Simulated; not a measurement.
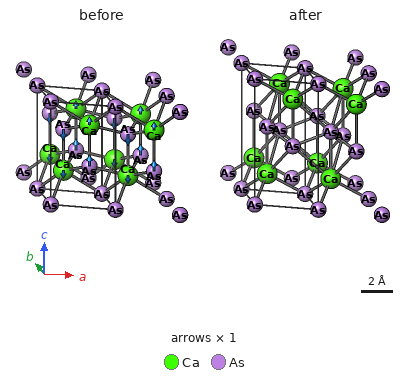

The structure of crystalline Ca₂As₃ (built on the A-type sesquioxide_164 type) (coarse preliminary run) before (left) and after (right) a relaxation, at one scale. The blue arrows give the displacements (the part carried along by the change of the cell is left out), at their true length.

A ball-and-stick model of the cell of the calculation, repeated 2 × 2 × 1 with one cell outlined, seen slightly off an axis.

Case: A-type sesquioxide type (P-3m1, No. 164).

Level of theory: DFT PBE, scalar-relativistic, plane waves, PAW.

Input file:
```yaml
crystal:
  lattice:
    - [4.4179906425, 0.0, 0.0]
    - [-2.2089953213, 3.8260921301, 0.0]
    - [0.0, 0.0, 6.8736757966]
  atoms:
    - { symbol: Ca, position: [0.3333333333, 0.6666666667, 0.245] }
    - { symbol: Ca, position: [0.6666666667, 0.3333333333, 0.755] }
    - { symbol: As, position: [0.0, 0.0, 0.0] }
    - { symbol: As, position: [0.3333333333, 0.6666666667, 0.645] }
    - { symbol: As, position: [0.6666666667, 0.3333333333, 0.355] }
basis:
  ecutwfc: 420
kpoints:
  mp_grid: { grid: [6, 6, 4] }
hamiltonian:
  xc: pbe
scf:
  occupations: { method: gaussian, width: 0.1 }
  lower_state_search: "off"
output:
  forces: true
  stress: true
  eigenvalues: true
relax:
  adjacent_minimum: "off"
  f_tol: 0.04
  max_steps: 70
  cell: { stress_tol: 0.4 }
```

Run as
```bash
dft run input.yaml --threads 1 --pin off --max-ram 2560MiB --backend cpu --events-out ev --progress --plain --runs-dir out
```

### Describe what moved and what it gained.

After 10 accepted moves (13 points after the start) the energy has fallen by 562 meV per atom. Largest force component: 2 eV/Å at the start, 0.03 eV/Å at the end. Pressure: 9.14 GPa at the start and −0.20 GPa at the end. The line search rejected the trial step at point 8 of the run, counted from 0. The SCF was repeated twice at an unchanged geometry on a basis and grid sized afresh for the cell, which shifted the energy by 5.8 meV per atom at most. The largest moves relative to the cell, 0.79 Å, are those of As4 and As5. As4 goes along −c. Largest moves by element: As 0.79 Å, Ca 0.58 Å. Cell: a = b 4.418 → 4.344 Å (−1.7 %), c 6.874 → 8.387 Å (+22.0 %). Volume +18.0 %. Near-neighbour distances that change, for instance: Ca1–As5 2.660 → 3.401 Å, As4–As5 3.237 → 2.647 Å, Ca1–As4 2.749 → 3.143 Å, Ca1–As3 3.057 → 2.909 Å. Among the angles between lasting bonds that change: Ca2–As4–Ca2 112.3° → 79.4°, Ca1–As4–Ca2 106.5° → 132.5°, Ca1–As3–Ca2 87.4° → 83.4°. The space group stays P-3m1 (No. 164). The run took 48 s on 1 thread of Intel(R) Xeon(R) 6975P-C (Granite Rapids) (shared host), peak memory 0.48 GiB.
